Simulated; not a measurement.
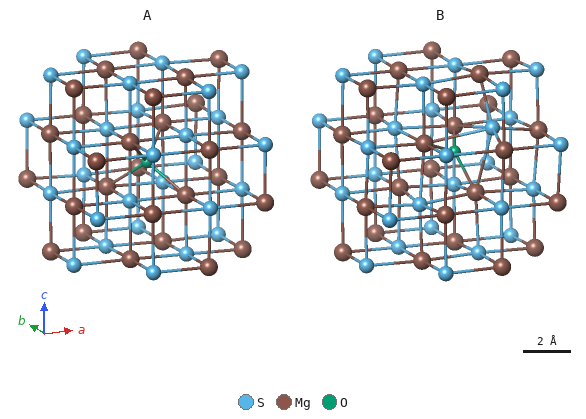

Two geometries of a defect cell of composition S$_{32}$Mg$_{32}$O (cell charge −1), drawn at one scale. One is the start of a relaxation, the other its converged end. A ball-and-stick model of the atoms within 5.8 Å of the atom that moves most (axes of the cell of the calculation (origin shifted)), seen slightly off an axis.

Computed with DFT, PBEsol, PAW, plane waves. (plane-wave cutoff 420 eV; k-point mesh 1 × 1 × 1; mesh shifted by (0.25, 0.25, 0.25); collinear spin; atoms relaxed in a fixed cell; force threshold 0.03 eV/Å; at most 80 steps)

### Which of the two is the end point?

Structure B is the relaxed one. Over 10 geometry steps the energy falls by 3.591 eV per cell of the calculation. Largest force component: 2.4 eV/Å at the start, 0.017 eV/Å at the end. The atom that moves furthest is the O atom (0.83 Å along [1 −1 1]). By element the largest moves are O 0.83 Å, S 0.74 Å, Mg 0.21 Å. The lattice vectors keep their values. Some distances before and after: Mg–O 2.265 → 3.112 Å, O–S 2.228 → 2.885 Å, O–S 2.237 → 2.853 Å, O–S 2.276 → 2.854 Å. Near contacts open, among them: Mg–O (2.27 → 3.11 Å). Among the angles between lasting bonds that change: Mg–S–Mg 178.5° → 151.3°, Mg–S–Mg 90.4° → 67.8°, Mg–S–Mg 88.7° → 67.7°.

Limits of the set-up: the cell is charged, on a uniform background, and energies carry no finite-size correction.

Cost: the run behind this (65 atoms in its input, 3 SCF iterations) took 16 s of wall time on one NVIDIA GB300 GPU, with 8 threads of Arm Neoverse V2. Command: `dft run in.yaml --threads 8 --pin off --max-ram 118750MiB --runs-dir r --events-out ev --progress --plain --backend cuda --devices 0,`. The host was shared, and the program was a development build.
